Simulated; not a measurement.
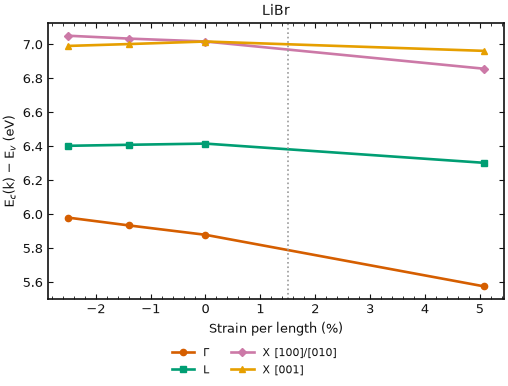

Lowest conduction level at each named k point, counted from the valence-band top at Γ. One run is left out (dotted line).

System: rocksalt LiBr, space group Fm-3m (No. 225), 2 atoms in the primitive cell, relaxed with r2SCAN; unstrained, cubic a = 5.479 Å. The cell is strained along z with the other two lengths held; symmetry fixes the atoms. Points keep the names of the unstrained cell; those that the strain makes unlike carry their directions on the cubic axes x, y, z. Method: r2SCAN, built-in PAW set, no spin polarisation, no spin-orbit coupling, 8×8×8 k mesh, 500 eV cutoff.

| strain | Γ (eV) | L (eV) | X [100]/[010] (eV) | X [001] (eV) |
| --- | --- | --- | --- | --- |
| −2.5 % | 5.98 | 6.40 | 7.05 | 6.99 |
| −1.39 % | 5.93 | 6.41 | 7.03 | 7.00 |
| 0 % | 5.88 | 6.42 | 7.02 | 7.02 |
| +5.07 % | 5.58 | 6.30 | 6.86 | 6.96 |

Question: Estimate the values at +1.5 %.

Answer: Fits through the other points give 5.80 eV at Γ, 6.40 eV at L, 6.98 eV at X [100]/[010] and 7.01 eV at X [001] (parabolas). The run itself gives 5.78, 6.38, 6.96 and 6.99 eV, within 0.02 eV of the estimates.

Question: How does the strain split the X points of the conduction band?

Answer: Unstrained, the X points are equivalent. At +5.07 % the lowest conduction level is 6.86 eV at X [100]/[010] and 6.96 eV at X [001] above the valence top, a splitting of 0.11 eV, or 21 meV for each 1 % of strain on average.

The strain splits the threefold valence top at Γ, and levels count from its highest part. Spin-orbit coupling is left out, which matters for Br. The PAW data sets were made with another functional. LDA, GGA and most meta-GGA functionals understate gaps.

Run times: 5 timed runs behind this (r2SCAN single point; inputs of 2 atoms) took 1.5 to 7.2 s of wall time each (median 1.6 s), on 2 to 4 threads of Arm Neoverse V1 or Intel Xeon Platinum 8259CL (Skylake/Cascade Lake), where recorded. Some hosts were shared, and the program was a development build.
